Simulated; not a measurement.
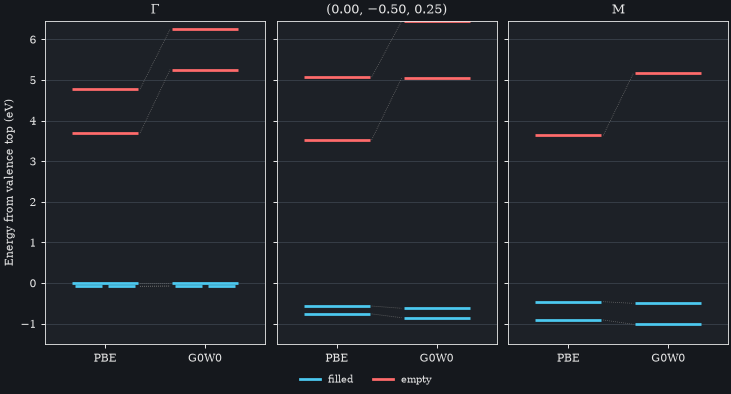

Levels at Γ, (0.00, −0.50, 0.25) and M in PBE and in G0W0, each set counted from its own valence top. Degenerate partners of corrected states are drawn at the same energy at named points, and can be missing at the others.

System: CdI2-type MgI₂, space group P-3m1 (No. 164), 3 atoms in the cell, relaxed with r2SCAN+rVV10; a = 4.157 Å, c = 6.873 Å (hexagonal axes). Starting point: PBE, built-in PAW set, no spin polarisation, no spin-orbit coupling, 6×6×4 k mesh, 420 eV cutoff, fixed occupations. Many-body step: G0W0 with empty bands 167, screening cutoff 80 eV and frequency treatment contour deformation.

By how much does the gap open?

Over the k points that were corrected, the smallest gap goes from 3.53 eV in PBE (Γ to (0.00, −0.50, 0.25)) to 5.05 eV in G0W0 (Γ to (0.00, −0.50, 0.25)), a change of +1.52 eV (+43 %).

Is the correction a rigid shift of the empty levels?

Counted from the valence top, the lowest empty level moves by +1.56 eV at Γ, +1.52 eV at (0.00, −0.50, 0.25) and +1.52 eV at M; over the 19 points that were corrected the shifts run from +1.51 to +1.73 eV: a spread of 0.22 eV on a mean of 1.61 eV, so one scissor shift describes this level only roughly. Only two empty levels a point were corrected, so a higher one could drop under them. The top filled level also moves against the valence top, by −0.15 eV at K.

What are the quasiparticle weights at the band edges?

The quasiparticle weight (renormalisation factor) lies between 0.78 and 0.82 for the top filled and first empty levels.

| k point | PBE direct gap (eV) | G0W0 direct gap (eV) |
| --- | --- | --- |
| Γ | 3.69 | 5.25 |
| (0.00, −0.50, 0.25) | 4.09 | 5.67 |
| M | 4.10 | 5.66 |

Spin-orbit coupling is left out, which matters for I. Bands, cutoffs and mesh are finite, so these values aren't at the basis limit.

Cost: the run behind this (3 atoms in its input) took 2.5 min (wall time) on 2 threads of AMD EPYC 9R14 (Zen 4). Command: `dft run input.yaml --threads 2 --pin off --max-ram 3686MiB --backend cpu --events-out ev --progress --plain --runs-dir out`. The host was shared with other jobs. The program was a development build.
